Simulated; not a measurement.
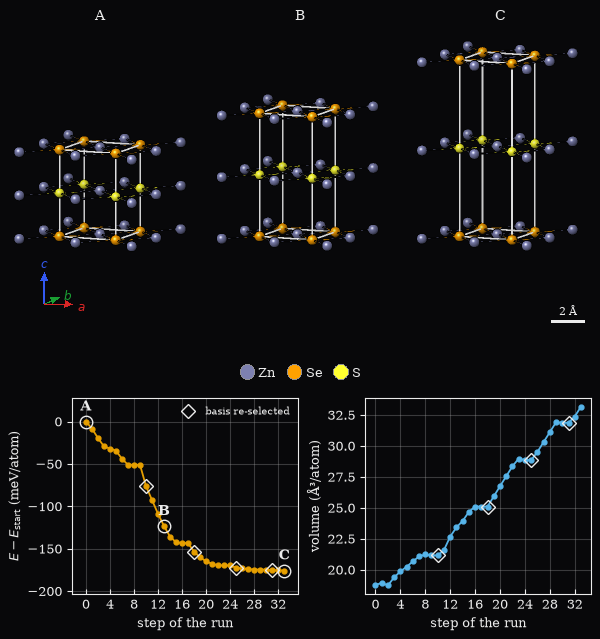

Frames of a relaxation of solid Zn$_{2}$SeS (a generated structure, set up in P4/mmm), marked on the history of the run. Style: ball-and-stick. Shown: the cell of the calculation, slightly off an axis.

The calculation used DFT PBE, scalar-relativistic, plane waves, PAW.

The input:
```yaml
crystal:
  lattice:
    - [3.743002853, 0.0, 0.0]
    - [0.0, 3.743002853, 0.0]
    - [0.0, 0.0, 5.3563363983]
  atoms:
    - { symbol: Zn, position: [0.5, 0.5, 0.5] }
    - { symbol: Zn, position: [0.5, 0.5, 0.0] }
    - { symbol: Se, position: [0.0, 0.0, 0.0] }
    - { symbol: S, position: [0.0, 0.0, 0.5] }
basis:
  ecutwfc: 420
kpoints:
  mp_grid: { grid: [12, 12, 10] }
hamiltonian:
  xc: pbe
scf:
  occupations: { method: gaussian, width: 0.1 }
output:
  forces: true
  stress: true
  eigenvalues: true
  write_density: true
  write_potential: true
  elf: true
  volumetric_format: npy
relax:
  adjacent_minimum: "off"
  f_tol: 0.01
  max_steps: 80
  cell: { stress_tol: 0.05 }
```

Command:
```bash
dft run input.yaml --threads 1 --pin off --max-ram 2560MiB --backend cpu --events-out ev --progress --plain --runs-dir out
```

Question: Describe the path.

Answer: The run was cut off at its time limit before it had confirmed the relaxation, so the last structure need not be the relaxed one. The energy falls by 176 meV per atom in 29 accepted moves (33 points after the start). All forces vanish by symmetry, so only the cell relaxes. Pressure: 0.56 GPa at the start and 0.01 GPa at the end. The SCF was repeated 4 times at an unchanged geometry on a basis and grid sized afresh for the cell, which shifted the energy by 25.0 meV per atom at most. The atoms keep their places relative to the cell (all moves are under 0.005 Å). Cell: a = b 3.743 → 3.490 Å (−6.8 %), c 5.356 → 10.891 Å (+103.3 %). Volume +76.8 %. Among the contacts that change: Se3–S4 2.678 → 5.446 Å, Zn2–Se3 2.647 → 2.468 Å, Zn1–S4 2.647 → 2.468 Å. The space group stays P4/mmm (No. 123). The run took 12 min on 1 thread of Intel(R) Xeon(R) Platinum 8488C (Sapphire Rapids), on a shared host, peak memory 0.76 GiB. From step 0 to 13: volume +24.9 %, energy −123 meV per atom. From step 13 to 33: volume +41.6 %, energy −52.3 meV per atom.

```json
{"step": "0", "E − E(0), meV/atom": "0.00", "pressure, GPa": "0.56", "volume, Å³/atom": "18.761", "note": ""}
{"step": "1", "E − E(0), meV/atom": "-8.18", "pressure, GPa": "0.06", "volume, Å³/atom": "18.946", "note": ""}
{"step": "2", "E − E(0), meV/atom": "-19.41", "pressure, GPa": "1.62", "volume, Å³/atom": "18.739", "note": ""}
{"step": "3", "E − E(0), meV/atom": "-29.18", "pressure, GPa": "0.73", "volume, Å³/atom": "19.380", "note": ""}
{"step": "4", "E − E(0), meV/atom": "-31.82", "pressure, GPa": "0.27", "volume, Å³/atom": "19.865", "note": ""}
{"step": "5", "E − E(0), meV/atom": "-34.23", "pressure, GPa": "0.18", "volume, Å³/atom": "20.241", "note": ""}
{"step": "6", "E − E(0), meV/atom": "-43.93", "pressure, GPa": "0.36", "volume, Å³/atom": "20.671", "note": ""}
{"step": "7", "E − E(0), meV/atom": "-50.94", "pressure, GPa": "0.21", "volume, Å³/atom": "21.073", "note": ""}
{"step": "8", "E − E(0), meV/atom": "-50.92", "pressure, GPa": "-0.20", "volume, Å³/atom": "21.237", "note": ""}
{"step": "9", "E − E(0), meV/atom": "-51.01", "pressure, GPa": "0.00", "volume, Å³/atom": "21.156", "note": ""}
{"step": "10", "E − E(0), meV/atom": "-76.06", "pressure, GPa": "1.50", "volume, Å³/atom": "21.156", "note": "same geometry, new basis"}
{"step": "11", "E − E(0), meV/atom": "-92.53", "pressure, GPa": "2.29", "volume, Å³/atom": "21.586", "note": ""}
{"step": "12", "E − E(0), meV/atom": "-108.70", "pressure, GPa": "0.55", "volume, Å³/atom": "22.675", "note": ""}
{"step": "14", "E − E(0), meV/atom": "-135.62", "pressure, GPa": "0.63", "volume, Å³/atom": "23.941", "note": ""}
{"step": "15", "E − E(0), meV/atom": "-142.38", "pressure, GPa": "0.38", "volume, Å³/atom": "24.670", "note": ""}
{"step": "16", "E − E(0), meV/atom": "-143.25", "pressure, GPa": "0.04", "volume, Å³/atom": "25.109", "note": ""}
{"step": "17", "E − E(0), meV/atom": "-143.26", "pressure, GPa": "0.00", "volume, Å³/atom": "25.108", "note": ""}
{"step": "18", "E − E(0), meV/atom": "-153.47", "pressure, GPa": "0.59", "volume, Å³/atom": "25.108", "note": "same geometry, new basis"}
{"step": "20", "E − E(0), meV/atom": "-164.73", "pressure, GPa": "0.28", "volume, Å³/atom": "26.746", "note": ""}
{"step": "21", "E − E(0), meV/atom": "-167.79", "pressure, GPa": "0.17", "volume, Å³/atom": "27.555", "note": ""}
{"step": "22", "E − E(0), meV/atom": "-169.44", "pressure, GPa": "0.07", "volume, Å³/atom": "28.358", "note": ""}
{"step": "23", "E − E(0), meV/atom": "-169.61", "pressure, GPa": "-0.02", "volume, Å³/atom": "28.979", "note": ""}
{"step": "25", "E − E(0), meV/atom": "-172.23", "pressure, GPa": "0.11", "volume, Å³/atom": "28.859", "note": "same geometry, new basis"}
{"step": "26", "E − E(0), meV/atom": "-173.23", "pressure, GPa": "0.08", "volume, Å³/atom": "29.511", "note": ""}
{"step": "27", "E − E(0), meV/atom": "-174.04", "pressure, GPa": "0.05", "volume, Å³/atom": "30.313", "note": ""}
{"step": "28", "E − E(0), meV/atom": "-174.48", "pressure, GPa": "0.03", "volume, Å³/atom": "31.114", "note": ""}
{"step": "29", "E − E(0), meV/atom": "-174.50", "pressure, GPa": "-0.01", "volume, Å³/atom": "31.914", "note": ""}
{"step": "31", "E − E(0), meV/atom": "-175.48", "pressure, GPa": "0.02", "volume, Å³/atom": "31.875", "note": "same geometry, new basis"}
{"step": "32", "E − E(0), meV/atom": "-175.56", "pressure, GPa": "0.01", "volume, Å³/atom": "32.375", "note": ""}
{"step": "33", "E − E(0), meV/atom": "-175.59", "pressure, GPa": "0.01", "volume, Å³/atom": "33.170", "note": ""}
```

Limits of the set-up: layers or molecules are held without a dispersion correction, so any spacing between them is unreliable.
